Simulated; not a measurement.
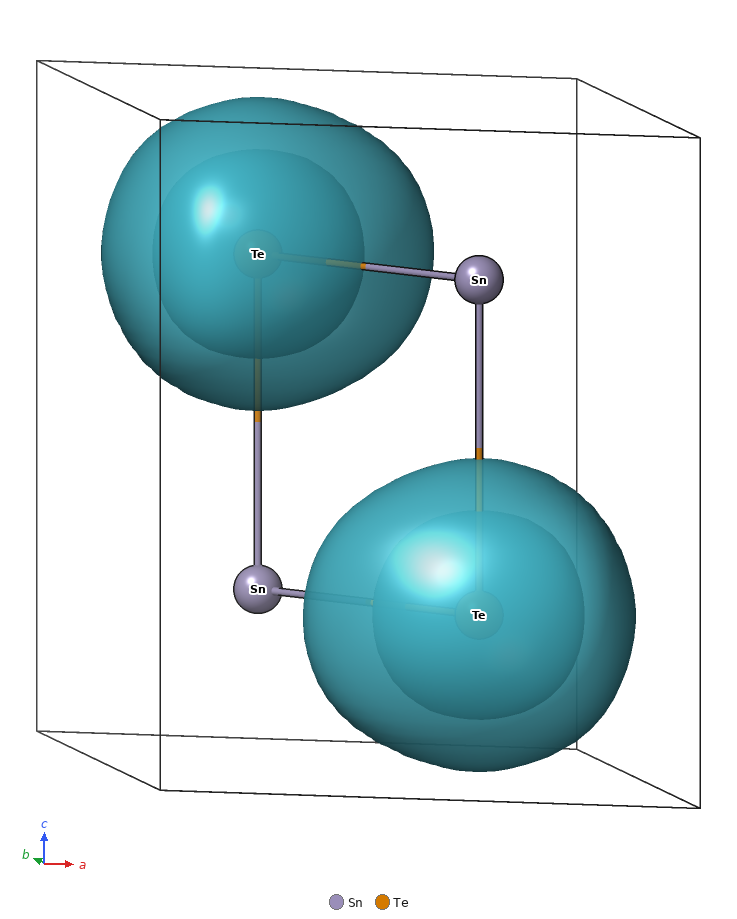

SnTe. Isosurface of the ELF at 0.55 (cyan), seen slightly off an axis. Core shells and regions of very low density are left out. Sticks mark near contacts.

Space group P6₃/mmc; started from the h-MgO (five-fold) prototype, which need not be the ambient phase.

These are results of an electronic-structure code, DFT, PBE, plane waves, PAW, not measurements.

Question: Describe the localisation domains.

Answer: The surface consists of two regions wrapped around Te (the valence shell of each), counted in one cell of 4 atoms. Regions shared between cells count once.

Values along some short contacts:
Sn–Te (3.11 Å): the ELF peaks at about 0.65 in the valence shell of Te, 1.3 Å from its nucleus, and drops to about 0.30 between the two atoms. Sn–Te (3.21 Å): the ELF peaks at about 0.65 in the valence shell of Te, 1.3 Å from its nucleus, and drops to about 0.35 between the two atoms.

The PBE single point behind this (4 atoms in its input) took 5.3 s of wall time on 4 threads of Arm Neoverse N1, with a peak memory of 0.52 GiB. The host was shared with other jobs. The program was a development build.
